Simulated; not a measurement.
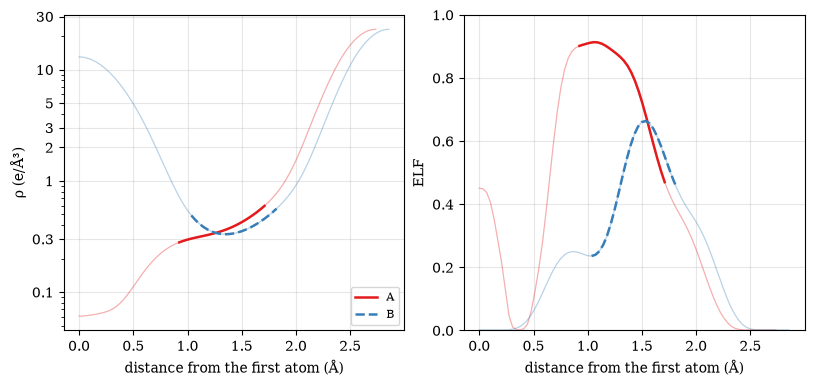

The picture shows: AlIn₃Sb₄. Valence charge density (pseudo) and ELF along straight lines between neighbouring atoms. Thin, pale parts lie inside the atomic spheres.

Space group P-4m2; a structure generated by program, which may or may not match a known phase.

These are results of an electronic-structure code, DFT PBEsol, scalar-relativistic, plane waves, PAW, not measurements.

Core electrons are frozen (PAW), and the valence fields are smoothed inside the atomic spheres.

```cif
data_structure
_symmetry_space_group_name_H-M 'P 1'
_symmetry_Int_Tables_number 1
_cell_length_a 4.6140
_cell_length_b 4.6140
_cell_length_c 13.0737
_cell_angle_alpha 90.000
_cell_angle_beta 90.000
_cell_angle_gamma 90.000
_cell_volume 278.32
loop_
_atom_site_label
_atom_site_type_symbol
_atom_site_fract_x
_atom_site_fract_y
_atom_site_fract_z
_atom_site_occupancy
Al1 Al 0.50000 0.50000 0.00000 1
In1 In 0.00000 0.00000 0.75769 1
In2 In 0.00000 0.00000 0.24231 1
In3 In 0.50000 0.50000 0.50000 1
Sb1 Sb 0.50000 0.00000 0.88758 1
Sb2 Sb 0.00000 0.50000 0.11242 1
Sb3 Sb 0.50000 0.00000 0.37110 1
Sb4 Sb 0.00000 0.50000 0.62891 1
```

Which curve belongs to which contact (Al–Sb and In–Sb)? The first atom named is at distance zero.

Answer. Curve A: Al–Sb (2.74 Å): ρ is about 0.37 e/Å³ halfway; the ELF peaks at about 0.90 between the atoms. Curve B: In–Sb (2.86 Å): the density is about 0.34 e/Å³ at the midpoint; the ELF peaks at about 0.65 between the atoms.

A run of the PBEsol single point behind this (8 atoms in its input) took 3.4 min on 4 threads of Arm Neoverse N1, with a peak memory of 1.9 GiB. Command: `dft run input.yaml --threads 4 --pin off --max-ram 8192MiB --backend cpu --events-out ev --progress --plain --runs-dir out`. The host was shared, so the time is rough. The program was a development build.
